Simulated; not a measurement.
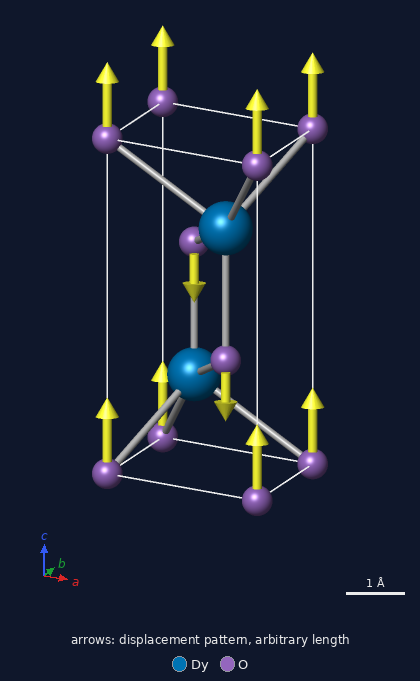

One vibrational mode of solid Dy2O3 (a generated structure) at the zone centre. The yellow arrows are the displacements of the atoms (eigenvector over the root of the mass), of arbitrary overall length and sign. A ball-and-stick model of the cell of the calculation, seen slightly off an axis.

Theory: DFT PBE, scalar-relativistic, plane waves, PAW; 4f electrons in the core of a trivalent norm-conserving potential. (plane-wave cutoff 630 eV; k-point mesh 6 × 6 × 4; occupations fixed; no spin polarisation)

Frequencies are those without the non-analytic (LO–TO) term.

Describe the mode and give its frequency.

This is the A₂u mode at 58.2 meV, optical level 7 of 8, counted from below, infrared-active by symmetry. The Dy atoms hardly move; the O (1a) sublattice moves against the O (2d) sublattice, along c; it stretches the Dy–O bonds (2.32 Å); the kinetic energy is shared as O 99 %, Dy 1 %. Its infrared intensity is 1.2 (D/Å)²/amu.

Time and hardware: the PBE phonon run behind this took 12 min of wall time on one thread of AMD EPYC (Zen 3), with a peak memory of 0.96 GiB. The host was shared with other jobs. The program was a development build.
